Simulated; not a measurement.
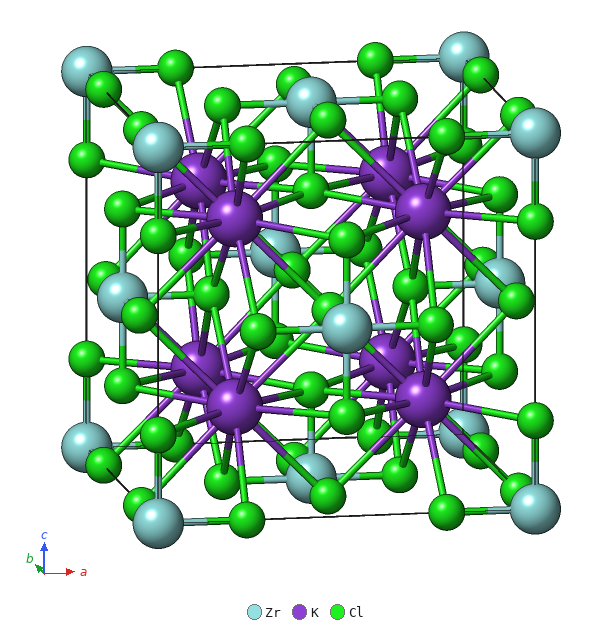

Ball-and-stick model, viewed slightly off an axis. Thin lines show the conventional unit cell, with boundary atoms drawn in all their periodic places. Cell: a = 10.09 Å, b = 10.09 Å, c = 10.09 Å, α = 90.00°, β = 90.00°, γ = 90.00°.

Where the cell comes from: a generated cell, made by putting these elements into a known structure type (the compound may or may not exist in this form). No relaxation was applied. It was the input of a calculation with the program.

What can be read from this drawing?

Answer. The structure is one of K2ZrCl6. Its lattice is face-centred cubic, its space group Fm-3m (No. 225). Content of the cell: 8 K, 4 Zr, 24 Cl (Z = 4). Each Zr atom is coordinated by six Cl in an octahedral arrangement at about 2.4 Å. The neighbours of K are twelve Cl in a cuboctahedral arrangement at about 3.6 Å. The neighbours of Cl are four K and one Zr in a distorted square pyramidal arrangement (about 3.6 Å to K, 2.4 Å to Zr). With all bonds counted the structure is a three-dimensional framework. Leaving out the bonds to K, what remains is separate ZrCl6 groups.

Computed with DFT, PAW plane waves, PBE. Settings: a basis cut at 420 eV, k-points about 0.22 Å⁻¹ apart, Fermi-Dirac smearing of 0.1 eV, no spin polarisation.

What does the calculation say: metal or gapped?

Answer. An insulator at this level, with a gap of 3.92 eV on the k-mesh.

What net charge does each kind of atom have (Bader)?

Answer. K +0.90 e; Zr +2.33 e; Cl -0.69 e.

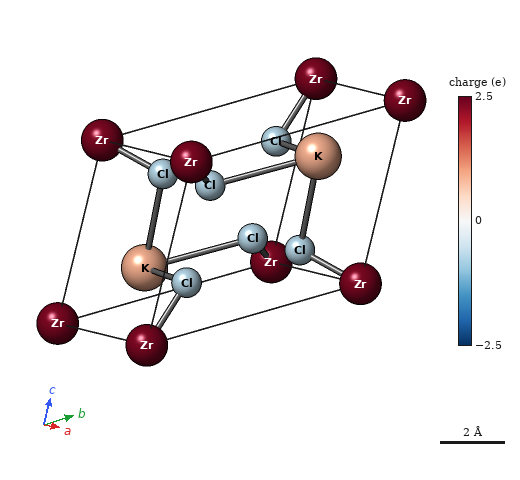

The atoms coloured by those charges. The run's cell of 9 atoms is drawn, so axes and origin can differ from the first picture.

Does the calculation find this structure at rest?

Answer. No. The largest force is 1.65 eV/Å, on Cl. The pressure is 5.0 GPa, so the cell would expand.

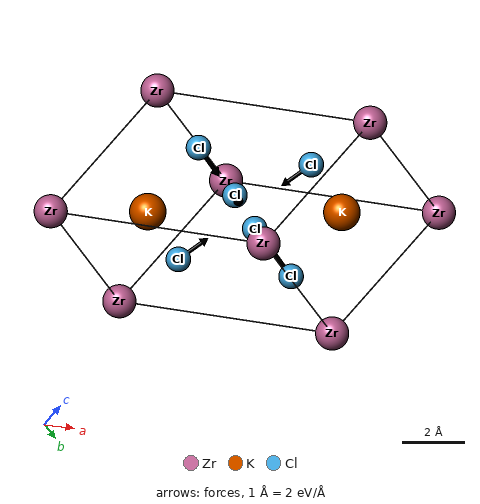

The forces as arrows. The run's cell of 9 atoms is drawn, so axes and origin can differ from the first picture.

The run behind this (9 atoms in its input) took 63 s of wall time on one thread (processor not recorded). The program was a development build.
